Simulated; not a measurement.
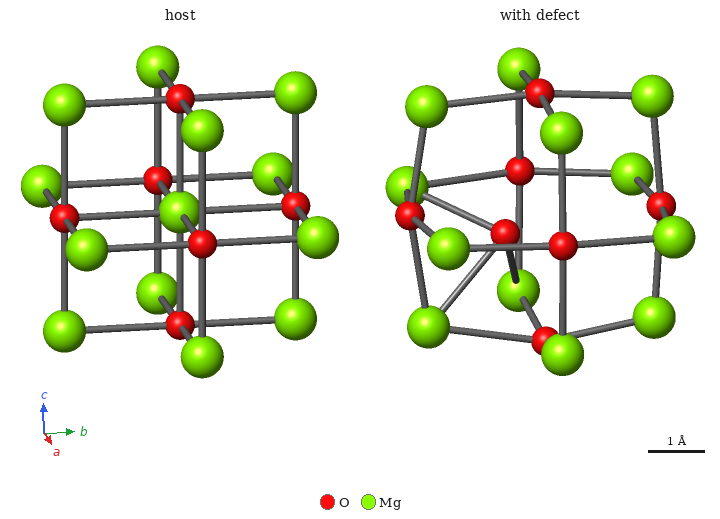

Left: perfect MgO. Right: the same region with one point defect, after relaxing the atoms in a supercell of 64 sites. Style: ball-and-stick. Shown: the atoms within 3.3 Å of one point, slightly off an axis.

All numbers below come from DFT, PBEsol, PAW, plane waves. (plane-wave cutoff 420 eV; k-point mesh 1 × 1 × 1; mesh shifted by (0.25, 0.25, 0.25); collinear spin) Fermi-Dirac smearing of 0.01 eV. A uniform background neutralises the charged cell. The axes drawn are those of the host's conventional cell.

**What kind of defect was made?**

A magnesium atom is replaced by oxygen.

The charge state of the cell is −2.

**What does the relaxation do around it?**

In the host the Mg atom has 6 O at 2.11 Å; the O atom ends with 3 O at 2.06 Å, 3 Mg at 2.19 Å. Of the host's atoms, an oxygen atom moves furthest from its site, by 0.31 Å. The O atom itself moves about 0.92 Å from where it was put, the exact value depending on how a shift of the host is counted. The cell's net moment is 2.00 μB.

Limits of the set-up: the periodic images lie only 8.4 Å apart, so the values are limited by the cell's size; the cell is charged, on a uniform background, and energies carry no finite-size correction.

Run time: the PBEsol relaxation behind this (64 atoms in its input) took 12 s (wall time) on one NVIDIA GB200 GPU, with 8 threads of Arm Neoverse V2. The command was `dft run in.yaml --threads 8 --pin off --max-ram 118750MiB --runs-dir r --events-out ev --progress --plain --backend cuda --devices 0, --max-vram 170GiB`. The machine was shared, so the time is rough. The program was a development build.
